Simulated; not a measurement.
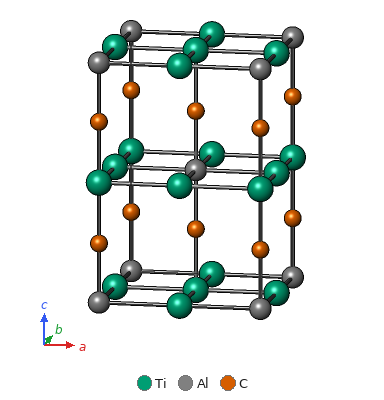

An orthographic ball-and-stick view of the structure, slightly off an axis. The wireframe shows the conventional unit cell. Cell: a = 5.18 Å, b = 5.18 Å, c = 7.69 Å, α = 90.00°, β = 90.00°, γ = 90.00°.

It derives from a random cell made by a generator, so it need not be a real form of the compound. Earlier steps of the study may have refined or changed the cell and positions. A calculation with the program used it as input.

> Caption:

The material is Ti3AlC2. The lattice is body-centred tetragonal and the space group I4/mmm (No. 139). Atoms per cell: 12 (6 Ti, 2 Al, 4 C). Each Al atom is coordinated by four Ti and two C in a distorted octahedral arrangement (about 2.6 Å to Ti, 1.9 Å to C). The coordination shell of C holds one Al and one Ti in a linear arrangement (about 1.9 Å to Al, 2.0 Å to Ti). Ti takes two kinds of site: 4c with two Ti and two Al in a square planar arrangement (about 2.6 Å to Ti, 2.6 Å to Al); 2b with four Ti and two C in a distorted octahedral arrangement (about 2.6 Å to Ti, 2.0 Å to C). The bonds build a three-dimensional framework.

The calculation: DFT PBE, scalar-relativistic, plane waves, PAW, with a kinetic-energy cutoff of 420 eV, k-points about 0.17 Å⁻¹ apart, Gaussian smearing of 0.1 eV, no spin polarisation.

> Classify it as metallic or gapped, with the value.

No gap: in this calculation bands cross the Fermi level.

> Give the Bader charge of each element.

Ti +0.64 to +0.80 e; Al +1.14 e; C -1.61 e.

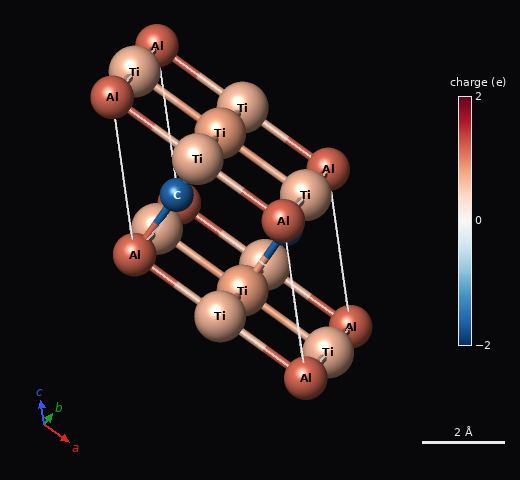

The atoms coloured by those charges. The run's cell of 6 atoms is drawn in a reduced setting, so axes and origin can differ from the first picture.

> Can this geometry be taken as optimised?

Yes. All forces vanish to within 0.01 eV/Å. The pressure is 0.0 GPa, close to zero.

Run time: the PBE single point behind this (6 atoms in its input) took 2 min on one thread of Arm Neoverse V2, with a peak memory of 0.66 GiB. Command: `dft run input.yaml --threads 1 --pin off --max-ram 2560MiB --backend cpu --events-out ev --progress --plain --runs-dir out`. The host was shared, so the time is rough. The program was a development build.
